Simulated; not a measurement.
**Run report: W₃N₄, molecular dynamics (part 2 of 2)**

The same run, continued: W₃N₄ (disordered cell, 21 atoms in the cell); DFT PBE, scalar-relativistic, plane waves, PAW, no spin polarisation; cutoff 420 eV, 1×1×1 k-mesh, Fermi–Dirac smearing of 0.2361 eV. It belongs to a series of runs on one base structure; here: Langevin dynamics at 2740 K from the last frame before.

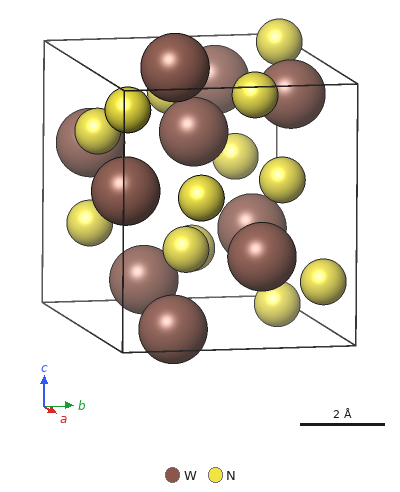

Figure 1. The geometry at step 67 of the log (spheres-only view of the cell of the calculation, seen slightly off an axis).

Output, continued
```
md step    62: t =   124.00 fs  T =  4466.8 K  F+E_penalty+E_count = -98062.18018591 eV  E_kin = 12.125067 eV  P_inst = 10.3269 GPa  (4 SCF iters)
SCF 64 converged in 4 iterations: F = -98061.936278 eV  dr2 = 5.91e-6
md step    63: t =   126.00 fs  T =  4352.5 K  F+E_penalty+E_count = -98061.93627756 eV  E_kin = 11.814768 eV  P_inst = 9.8251 GPa  (4 SCF iters)
SCF 65 converged in 4 iterations: F = -98061.662531 eV  dr2 = 4.31e-6
md step    64: t =   128.00 fs  T =  4228.2 K  F+E_penalty+E_count = -98061.66253068 eV  E_kin = 11.477318 eV  P_inst = 9.6981 GPa  (4 SCF iters)
SCF 66 converged in 4 iterations: F = -98061.425611 eV  dr2 = 5.06e-6
md step    65: t =   130.00 fs  T =  4208.0 K  F+E_penalty+E_count = -98061.42561088 eV  E_kin = 11.422419 eV  P_inst = 10.0354 GPa  (4 SCF iters)
SCF 67 converged in 4 iterations: F = -98061.293290 eV  dr2 = 3.35e-6
md step    66: t =   132.00 fs  T =  4052.9 K  F+E_penalty+E_count = -98061.29329028 eV  E_kin = 11.001331 eV  P_inst = 10.4435 GPa  (4 SCF iters)
iter 1 solved again at ethr=1.21e-4 eV; its pass at ethr=3.10e-3 eV (dr2=2.26e-1 eV) is discarded
SCF iter   1: F=—  HF=-98061.327598 eV  |F-HF|=—  |Δ(HF+E_count)|=         —  Δρ=9.67e-3  dr2=2.24e-1  ethr=1.21e-4  ⟨swp⟩=1.0  Hψ=641  notcnv=0
preconditioner: auto → Kerker (q_TF=auto, 2.610 Å⁻¹)  [metal: Δε(μ)=0.135 eV  Ē_g=8.888 eV  σ=0.236 eV  W_gap=0.14  n_scr=80 (ndim 8)  ℏωp=25.4 eV  f_vac=0.001  D(μ)=11.54/eV (n_scr^D=96)]
SCF iter   2: F=—  HF=-98061.291850 eV  |F-HF|=—  |Δ(HF+E_count)|=   3.57e-2  Δρ=5.53e-3  dr2=8.01e-2  ethr=1.21e-4  ⟨swp⟩=1.0  Hψ=120  notcnv=0
SCF iter   3: F=—  HF=-98061.271975 eV  |F-HF|=—  |Δ(HF+E_count)|=   1.99e-2  Δρ=7.53e-4  dr2=1.54e-3  ethr=4.31e-5  ⟨swp⟩=2.0  Hψ=175  notcnv=0
SCF iter   4: F=—  HF=-98061.271610 eV  |F-HF|=—  |Δ(HF+E_count)|=   3.65e-4  Δρ=1.84e-4  dr2=1.51e-4  ethr=8.27e-7  ⟨swp⟩=2.0  Hψ=164  notcnv=0
SCF iter   5: F=—  HF=-98061.271605 eV  |F-HF|=—  |Δ(HF+E_count)|=   5.68e-6  Δρ=6.20e-5  dr2=2.01e-5  ethr=8.12e-8  ⟨swp⟩=3.0  Hψ=205  notcnv=0
SCF iter   6: F=-98061.271604 eV  HF=-98061.271604 eV  |F-HF|=6.96e-7  |Δ(HF+E_count)|=   2.83e-7  Δρ=1.85e-5  dr2=1.91e-6  ethr=5.38e-9  ⟨swp⟩=4.0  Hψ=359  notcnv=0
SCF 68 converged in 6 iterations: F = -98061.271604 eV  dr2 = 1.91e-6
md step    67: t =   134.00 fs  T =  4110.8 K  F+E_penalty+E_count = -98061.27160354 eV  E_kin = 11.158654 eV  P_inst = 11.2104 GPa  (6 SCF iters)
```

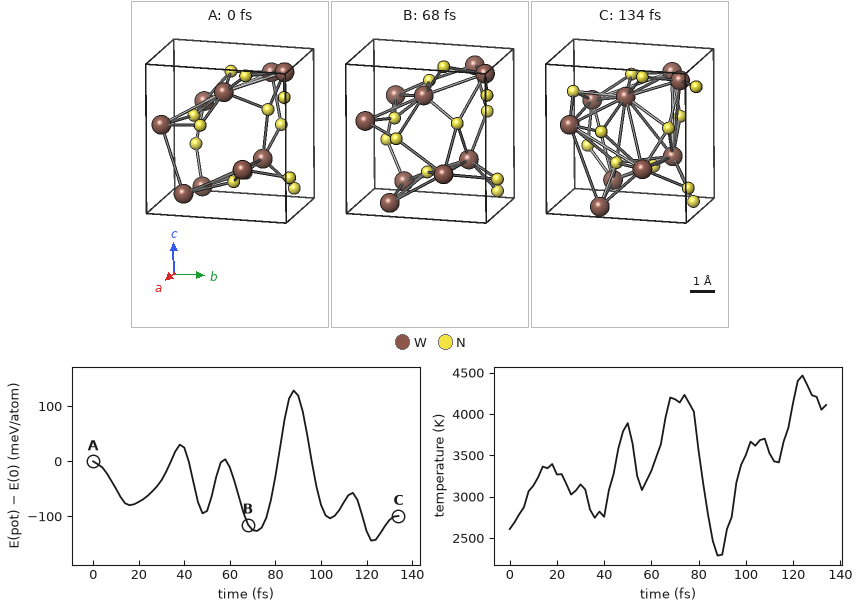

Figure 2. Frames of the molecular dynamics (ball-and-stick, simulation cell, seen slightly off an axis) above the curves, on which the letters mark them. The trajectory kept here has 68 frames over 134 fs. The temperature starts at 2610 K, ranges from 2289 to 4467 K and averages 3629 K over the second half. The potential energy ends 99.2 meV/atom below its first value. With the common drift removed, the root-mean-square displacement is 0.71 Å, and N20 has moved furthest (1.35 Å).

```
SCF converged after 6 iterations
Free energy (F): -98061.271604 eV
Harris-Foulkes:  -98061.271604 eV  (|F-HF|=6.96e-7)
Internal energy: -98059.195835 eV  (E = F + TS)
E sigma→0 (E₀):  -98060.233719 eV
Entropy (-TS):   -2.075769 eV (-98.846 meV/atom)
Fermi energy:    16.752750 eV
--- Per-component energies (eV) ---
  E_band       = -1116.526659
  E_kinetic    = 5612.994185
  E_local      = -9657.679223  (includes V_loc(G=0)·N_el)
  E_nonlocal   = 561.307703
  E_hartree    = 3385.374857
  E_xc         = -3113.489438
  E_vxc        = -3052.433087  (∫ρ·V_xc dr)
  E_paw        = -78587.572366  (= ΣΔE_a)
  E_vpaw       = -1351.447409  (= ΣTr[D̂ρ^β])
  E_aug_tail   = 0.000631  (compensation charges beyond the density's cutoff)
  E_ewald      = -16260.132185
  E_smearing   = -2.075769  (= −TS)
  E_closure    = -0.000000  (closes the sum)
  Σ components = -98061.271604   (vs F -98061.271604, Δ=0.00e0)
--- Forces (eV/Å), atoms counted from 1 ---
  atom   1  W      3.92920226    -2.93108198     2.06240554
  atom   2  W     -0.72033763    -0.95610779    -0.04045250
  atom   3  W     -0.39233408     3.09717771    -3.16361543
  atom   4  W      1.56523190     2.97898098     0.84504235
  atom   5  W      4.06486517     0.47274932    -3.93900423
  atom   6  W      1.82183280    -0.72090623     6.33712301
  atom   7  W     -0.49142989     0.90185431     1.18292628
  atom   8  W      1.62732433     2.77644143    -0.11298516
  atom   9  W     -1.02351393    -0.34474472     0.30018464
  atom  10  N      1.95406976     0.80307593    -0.62994353
  atom  11  N     -0.66799183     0.85589140    -0.03166632
  atom  12  N      1.55108028    -3.70471298     0.11569297
  atom  13  N     -4.73007801    -2.53615182     0.31322101
  atom  14  N     -0.64516464     0.98850911     0.11732270
  atom  15  N     -0.28473091     1.90130794    -2.46263802
  atom  16  N     -1.61847236    -0.41197648     2.93456536
  atom  17  N     -1.21065263    -0.65829997     0.86054319
  atom  18  N      0.89138941    -0.48888574     1.33658369
  atom  19  N     -2.40940209    -1.14614424    -0.77723266
  atom  20  N     -2.44968785     5.36041227    -3.76012998
  atom  21  N     -0.76102591    -6.23769440    -1.48723317
  max |Σ_I F_I| component: 7.10e-4 eV/Å
--- Stress (GPa, compression-positive) ---
        9.163219       1.414334      -5.949368
        1.414330       3.653336      -1.323185
       -5.949367      -1.323186       6.089367
  P = ⅓ Tr σ = 6.3020 GPa (63.020 kbar)
--- MD trajectory: 67 steps, t = 0.0 → 134.0 fs ---
  final state: T = 4110.8 K   F+E_penalty+E_count = -98061.27160354 eV   E_kin = 11.158654 eV
```

Trajectory as extended XYZ (Å, eV, eV/Å), 5 of the 68 frames kept, from step=0 to step=67
```
21
Lattice="6.2813 -0.1347 0.0755 -0.1347 5.9912 -0.1377 0.0755 -0.1377 6.4596" Properties=species:S:1:pos:R:3:forces:R:3 step=0 time_fs=0.0 energy=-98059.18843 temperature=2609.5 pressure_GPa=11.53
W     4.9103    1.2108    0.7445   -1.1934   4.0316  -1.8547
W     1.5739    1.4590    0.4531    0.3008  -2.1504   1.0283
W     4.3233    0.1046    3.5589   -3.1529  -0.4271   0.2808
W     0.3048    4.1287    5.2859    1.1450   3.0242   0.1020
W     3.5283    2.6345    4.9486   -2.2481  -1.6920  -1.7302
W     3.1706    5.1670    5.8760   -2.4028   0.1529   1.5435
W     5.4861    3.8280    2.0176   -1.0566   1.0883   1.8050
W     2.3920    4.1724    1.9390   -1.8417   2.2485   1.8250
W     0.6132    1.3079    3.9602    1.2858  -1.7668   0.9905
N     5.1204    1.9098    3.7756    0.2753   2.5752  -0.3863
N     0.7039    4.6584    3.1278   -2.6868  -0.7547   2.2600
N     4.7131    3.7557    5.9278    2.4856  -0.4173  -0.2104
N     1.5063    2.5835    5.4789    0.4299  -0.4325  -3.6361
N     3.6819    3.1563    1.1343    0.0125  -4.3773   1.5675
N     4.9792    5.4777    5.1325    2.4656   3.6519   0.2039
N     4.9638    5.7756    1.6773    0.2148  -2.7158  -0.7292
N     1.1581    5.3401    0.4944    1.7468  -0.6321  -3.0684
N     1.0080    1.0521    2.1800   -0.0711   1.8912   1.4537
N     0.3839    3.1287    0.8923    1.1162  -2.3035  -0.8274
N     2.7176    1.2317    3.7272    1.7376  -0.6670   0.5256
N     2.7119    4.4132    4.1376    1.4381  -0.3274  -1.1426
21
Lattice="6.2813 -0.1347 0.0755 -0.1347 5.9912 -0.1377 0.0755 -0.1377 6.4596" Properties=species:S:1:pos:R:3:forces:R:3 step=17 time_fs=34.0 energy=-98059.21598 temperature=2846.2 pressure_GPa=19.85
W     4.7768    1.2505    0.4617   -2.2388   2.4411   5.2041
W     1.6083    1.4056    0.6517    2.4274   1.6546  -3.4008
W     4.2677    0.0905    3.6882    3.3178   5.5308  -2.3582
W     0.3569    4.2045    5.4644   -2.4177  -2.1069  -2.7885
W     3.3817    2.6429    4.7915    2.0035  -1.0989  -0.1131
W     3.1603    5.1998    5.8072    6.8424  -0.6596  -1.5136
W     5.6041    3.8806    1.8993   -1.9298  -3.5527  -2.5530
W     2.3884    4.3119    1.9455   -0.3654  -3.0477  -2.1851
W     0.6978    1.1382    4.0128   -2.2987   1.0415   4.1396
N     5.3095    2.1361    4.0937    0.7217  -2.0938  -1.5666
N     0.2771    4.2758    3.2665    3.0171   2.2819   3.6303
N     4.7174    3.6174    5.7835    1.1498   1.2864   1.6636
N     1.4897    2.7702    4.7935   -1.7878  -1.1626   0.4256
N     3.5244    2.4707    1.6226   -0.9677   3.0728  -0.7209
N     5.4224    6.2024    5.4816    3.2235  -3.8481  -5.8385
N     5.0112    5.5813    1.5970   -2.0909   2.7000  -0.1129
N     1.5047    5.3073    0.0190   -4.8417   3.4256   4.5527
N     1.0867    1.1247    2.2703   -1.1891  -1.9164   0.1621
N     0.8343    3.2239    0.7222   -1.6880   0.9479   1.0217
N     3.0037    1.4333    3.3249    0.3468  -1.1662   1.1456
N     3.1953    4.5378    3.7047   -1.2362  -3.7296   1.2064
21
Lattice="6.2813 -0.1347 0.0755 -0.1347 5.9912 -0.1377 0.0755 -0.1377 6.4596" Properties=species:S:1:pos:R:3:forces:R:3 step=34 time_fs=68.0 energy=-98061.60137 temperature=4200.8 pressure_GPa=8.62
W     4.6493    1.4010    0.2571    0.2972   1.7395   0.5845
W     1.7475    1.5149    0.6655   -0.8731  -2.8628   0.2440
W     4.4589    0.2508    3.7034    1.5518  -2.6296  -1.1416
W     0.4102    4.2386    5.5585    0.9605  -2.5484  -1.1121
W     3.3715    2.5632    4.7199    2.6483   0.8416   1.9762
W     3.2662    5.1630    5.7744    0.4235  -1.4718   1.5924
W     5.5775    3.8482    1.7872   -1.6495  -1.3812   2.2384
W     2.3714    4.3876    1.8593   -0.7086   1.3402   0.9672
W     0.8008    0.9237    4.1763   -1.0237  -1.4855  -2.1336
N     5.5536    1.7789    3.2150    0.5665   1.9741   0.6543
N     0.5821    4.8396    3.6336    0.5546  -2.5993  -1.4248
N     4.7948    3.6382    6.2814    0.4495  -1.4371  -0.2139
N     1.4929    2.4791    5.0226   -0.9832   2.1488   2.1737
N     3.1155    2.7304    1.3748    2.2295  -0.4530   0.1189
N     5.6307    5.6616    5.3009   -3.6891   4.5797  -0.4987
N     4.2821    5.9520    1.4445   -0.4516  -2.3947   0.7641
N     1.2256    5.4531    0.3433    3.2166   0.5849  -0.5284
N     1.1203    0.6280    2.3115    1.4256   1.9874  -2.0237
N     0.8431    3.1223    1.0015   -2.8597   2.4855   0.4544
N     2.8871    1.2456    3.5915   -1.4039  -1.6435  -1.5092
N     3.7278    4.0858    3.6521   -0.6812   3.2265  -1.1816
21
Lattice="6.2813 -0.1347 0.0755 -0.1347 5.9912 -0.1377 0.0755 -0.1377 6.4596" Properties=species:S:1:pos:R:3:forces:R:3 step=50 time_fs=100.0 energy=-98060.84449 temperature=3505.8 pressure_GPa=19.67
W     4.5281    1.6202    0.1631   -0.6574  -1.1465   2.7188
W     1.8200    1.7072    0.7233    2.6715  -0.3167   0.1029
W     4.6780    0.4112    3.7420   -4.0593  -1.8927  -2.6073
W     0.4364    4.1804    5.5213    1.4645   3.2034  -3.3691
W     3.4056    2.5552    4.7359   -0.7733   0.5817  -1.8623
W     3.3748    5.0548    5.7675    3.2113   0.4263  -2.3814
W     5.4484    3.8075    1.8418   -3.0182  -0.9193   1.1724
W     2.3452    4.4582    1.8477   -2.1703   0.4326   4.3824
W     0.8395    0.8195    4.1983    2.9874   0.6247   0.1142
N     5.8607    1.7514    3.2041   -0.0232   1.0668   0.8751
N     1.0611    4.5632    3.7431   -1.0170   1.1374  -1.1150
N     5.1486    3.2603    6.0536   -5.0969   0.5184   1.2655
N     1.1075    2.4622    5.6489    1.4107  -3.9458  -4.2606
N     3.3316    2.9342    1.4708    1.5574  -2.7842   0.0632
N     5.3430    5.9622    5.3682    1.9216   0.1439   0.0886
N     3.6825    5.7332    1.3968    3.5553   1.3340  -0.5040
N     1.6839    5.0702    0.1136   -1.6679   0.8899   0.6914
N     1.2622    0.5082    1.9047   -0.8572  -1.1043   2.6140
N     0.6329    2.9999    1.3940    0.5168   2.1400   0.6596
N     2.7976    0.7986    4.0687   -0.9304   0.6840   0.1140
N     3.7333    4.3629    3.6342    0.9739  -1.0739   1.2372
21
Lattice="6.2813 -0.1347 0.0755 -0.1347 5.9912 -0.1377 0.0755 -0.1377 6.4596" Properties=species:S:1:pos:R:3:forces:R:3 step=67 time_fs=134.0 energy=-98061.27160 temperature=4110.8 pressure_GPa=11.21
W     4.4787    1.7755    0.1856    3.9292  -2.9311   2.0624
W     1.9348    1.8958    0.8736   -0.7203  -0.9561  -0.0405
W     4.6097    0.4364    3.6768   -0.3923   3.0972  -3.1636
W     0.4532    4.1013    5.3801    1.5652   2.9790   0.8450
W     3.2883    2.5981    4.7594    4.0649   0.4727  -3.9390
W     3.5376    4.9653    5.6266    1.8218  -0.7209   6.3371
W     5.2876    3.7115    2.0491   -0.4914   0.9019   1.1829
W     2.2701    4.5033    2.0906    1.6273   2.7764  -0.1130
W     1.0100    0.7773    4.1052   -1.0235  -0.3447   0.3002
N     5.7090    1.9828    3.6592    1.9541   0.8031  -0.6299
N     0.8085    4.5475    3.5470   -0.6680   0.8559  -0.0317
N     4.9036    3.5713    5.9548    1.5511  -3.7047   0.1157
N     1.6344    2.5547    5.4217   -4.7301  -2.5362   0.3132
N     3.7196    2.3222    1.9675   -0.6452   0.9885   0.1173
N     5.6494    6.0190    5.7976   -0.2847   1.9013  -2.4626
N     4.4976    5.5696    1.1790   -1.6185  -0.4120   2.9346
N     1.8202    5.3522    0.0963   -1.2107  -0.6583   0.8605
N     1.3616    0.6840    2.2032    0.8914  -0.4889   1.3366
N     0.8955    3.4651    1.3596   -2.4094  -1.1461  -0.7772
N     2.9297    0.2777    4.8089   -2.4497   5.3604  -3.7601
N     4.0971    4.6032    3.6483   -0.7610  -6.2377  -1.4872
```

This output came from the following input.

Input file
```yaml
crystal:
  lattice:
    - [6.281276, -0.134717, 0.075472]
    - [-0.134717, 5.99117, -0.13767]
    - [0.075472, -0.13767, 6.459635]
  atoms:
    - { symbol: W, position: [0.7851682689, 0.2223003412, 0.1108236305] }
    - { symbol: W, position: [0.2550835437, 0.2509260005, 0.0725183326] }
    - { symbol: W, position: [0.6827221854, 0.0453036354, 0.5439406368] }
    - { symbol: W, position: [0.0537300372, 0.7094801713, 0.8327915466] }
    - { symbol: W, position: [0.5625476849, 0.4700587964, 0.7695274827] }
    - { symbol: W, position: [0.5128829617, 0.8951785692, 0.9227377648] }
    - { symbol: W, position: [0.8838979167, 0.6660759062, 0.3162038798] }
    - { symbol: W, position: [0.3923615379, 0.7123859255, 0.3107647175] }
    - { symbol: W, position: [0.095247828, 0.2346302648, 0.616956871] }
    - { symbol: "N", position: [0.8157049277, 0.3504881668, 0.5824259549] }
    - { symbol: "N", position: [0.1230473719, 0.7917929509, 0.499645668] }
    - { symbol: "N", position: [0.7535063962, 0.6650224799, 0.9230315468] }
    - { symbol: "N", position: [0.239319348, 0.4562463687, 0.8551042043] }
    - { symbol: "N", position: [0.5956821262, 0.544353248, 0.1802371328] }
    - { symbol: "N", position: [0.8034263354, 0.9508608727, 0.8054212825] }
    - { symbol: "N", position: [0.8081913438, 0.9884318214, 0.2712850893] }
    - { symbol: "N", position: [0.2025082716, 0.8980200735, 0.0933148105] }
    - { symbol: "N", position: [0.1604094201, 0.1870122091, 0.339596381] }
    - { symbol: "N", position: [0.0706455461, 0.5272200283, 0.1485474593] }
    - { symbol: "N", position: [0.430621048, 0.2285166105, 0.5768410263] }
    - { symbol: "N", position: [0.4402510635, 0.7614860073, 0.6516101916] }
  symmetry: { detect: false }
basis:
  ecutwfc: 420
  xc_grid: 1
kpoints:
  mp_grid: { grid: [1, 1, 1], shift: [0.25, 0.25, 0.25] }
hamiltonian:
  xc: pbe
scf:
  occupations: { method: fermi_dirac, width: 0.2361 }
  lower_state_search: "off"
  convergence: { dr2_threshold: 1.0e-05 }
output:
  forces: true
  stress: true
md:
  timestep: 2.0
  n_steps: 67
  ensemble: nvt_langevin
  friction: 0.005
  temperature: 2740.0
  initial_velocities: maxwell_boltzmann
  seed: 34272
```

Launched with:
```bash
dft run input.yaml --threads 2 --pin off --max-ram 5120MiB --backend cpu --events-out ev --progress --plain --runs-dir out
```

Results in brief

- outcome: finished
- mean temperature over the second half: 3629 K
- trajectory: 67 steps, 134 fs
- ensemble: nvt_langevin
- temperature in the input: 2740.0 K
- time step: 2.0 fs
- electrons treated: 186
- potential energy (free energy of the electrons) (last step): −98061.2716 eV
- Fermi energy (last step): 16.753 eV
- pressure (without the kinetic term) (last step): 6.30 GPa
- largest force (length of the vector) (last step): 6.991 eV/Å
- hardware: 2 threads of Intel Xeon @ 2.50GHz (Skylake/Cascade Lake), 189 GiB of memory available, shared host
- wall time: 6.7 min (CPU time 6.3 min)
- peak memory: 0.49 GiB

Remarks

The k-point mesh is coarse (a preliminary or cheap run), so energies and forces are approximate. The program warns: the SCF threshold is loose for the printed forces; the SCF threshold is looser than advised for the printed stress. Spin–orbit coupling is left out, which matters for W. So short a trajectory is not equilibrated. The logged temperature at the start can lie below the typed one, since it is counted over all degrees of freedom. The mean temperature stays far from the 2740 K of the thermostat over the second half: the run isn't equilibrated.
